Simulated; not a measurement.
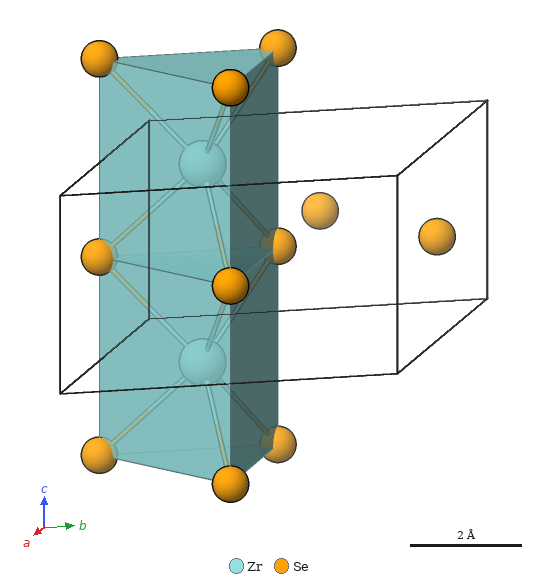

Polyhedral representation of a periodic structure, projected slightly off an axis. Lines trace the edges of the conventional unit cell. Some atoms of the next cells are drawn as well. Cell: a = 6.36 Å, b = 6.36 Å, c = 3.69 Å, α = 90.00°, β = 90.00°, γ = 120.00°.

The model was built from a random cell made by a generator, so it need not be a real form of the compound. Earlier steps of the study may have refined or changed the cell and positions. It went into a calculation with the program.

What structure is drawn here?

The solid is ZrSe₃. The atoms follow space group P-6m2 (No. 187); the Bravais lattice is primitive hexagonal. Content of the cell: 1 Zr, 3 Se (Z = 1). The polyhedra are ZrSe6 trigonal prisms; they share faces. About every Zr there are six Se in a trigonal prismatic arrangement at about 2.7 Å. Se is linked to two Zr in a bent arrangement at about 2.7 Å. Some metal-metal contacts may not be counted. The bonds build ZrSe3 chains along [001].

Computational set-up: unnamed code, DFT PBE, scalar-relativistic, plane waves, PAW, 420 eV cutoff, a 12×12×12 k-point grid, Gaussian smearing of 0.1 eV, no spin polarisation.

Classify it as metallic or gapped, with the value.

No gap: in this calculation bands cross the Fermi level.

Give the Bader charge of each element.

Zr +1.81 e; Se -0.60 e.

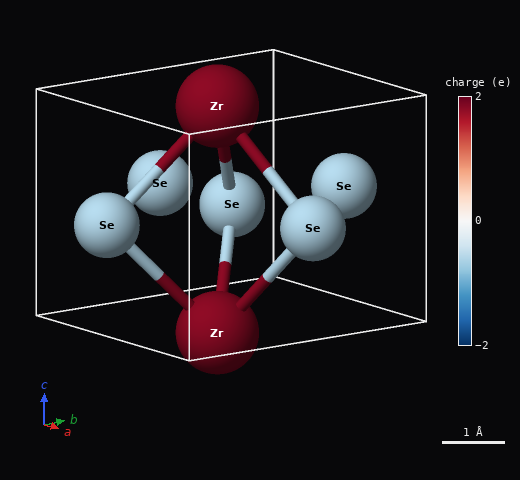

The atoms coloured by those charges. The run's cell of 4 atoms is drawn.

Has the structure come to rest?

Yes. All forces vanish to within 0.01 eV/Å. The pressure is 0.0 GPa, close to zero.

Timing: the PBE single point behind this (4 atoms in its input) took 3 min of wall time on one thread of AMD EPYC 7R43 (Zen 3), with a peak memory of 0.97 GiB. The command was `dft run input.yaml --threads 1 --pin off --max-ram 2560MiB --backend cpu --events-out ev --progress --plain --runs-dir out`. The host was shared with other jobs. The program was a development build.
